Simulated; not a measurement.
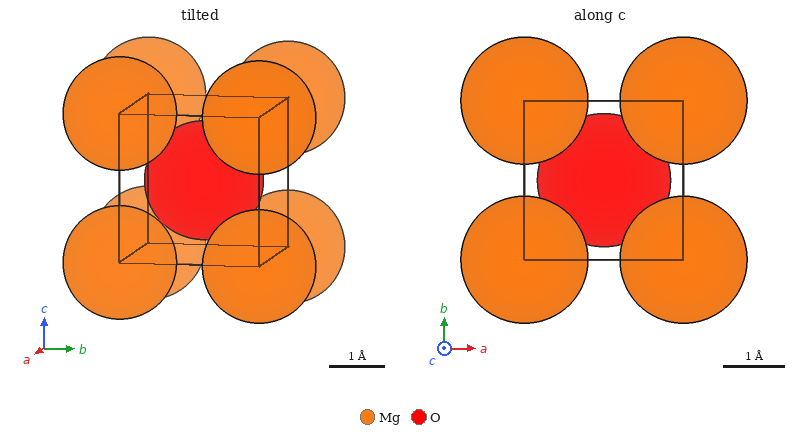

The image is a space-filling drawing of a crystal, viewed slightly off an axis and along the c axis. One conventional unit cell is framed, with atoms on its boundary repeated.

MgO, space group P4/mmm (No. 123), a = 2.623 Å, b = 2.623 Å, c = 2.774 Å, α = 90.00°, β = 90.00°, γ = 90.00°. It goes back to a structure type filled with these elements by a generator (whether the compound takes this form wasn't checked). The cell was then strained or its atoms displaced on purpose. It went into a calculation with the program.

This one geometry was computed with an electronic-structure code (DFT, plane waves, PAW) at three levels of theory: r2SCAN, HSE06 and PBE. It was relaxed with r2SCAN and then strained.

### Which level gives the highest pressure at this volume, and what does that say about its equilibrium volume?

Highest: PBE (-1.5 GPa), which points to the largest equilibrium volume. Lowest, with the smallest volume: HSE06 (-8.1 GPa). Levels within 0.5 GPa of each other can't be told apart.

### How does the band gap change with the level of theory?

PBE: a gap of 1.84 eV, indirect; r2SCAN: a gap of 2.65 eV, indirect; HSE06: a gap of 3.34 eV, indirect.

### Collect the results in a table.

| level | cutoff (eV) | k-mesh of the run's cell | gap (eV) | pressure (GPa) |
| --- | --- | --- | --- | --- |
| r2SCAN | 500 | 10×10×10 | 2.65 | -7.4 |
| HSE06 | 420 | 6×6×6 | 3.34 | -8.1 |
| PBE | 420 | 10×10×10 | 1.84 | -1.5 |

Gaps are taken on the k-mesh, the band path or extra points of each run.

Wall-clock times with 2 atoms in the input: PBE single point, 0.4 s; r2SCAN single point, 0.75 s; HSE06 single point, 4.4 s. They ran on 4 threads (processor not recorded). Launch command: `dft run input.yaml --threads 4 --pin off --max-ram 3686MiB --backend cpu --events-out ev --progress --plain --runs-dir out`. The times give a sense of scale, and aren't a controlled comparison. The program was a development build.
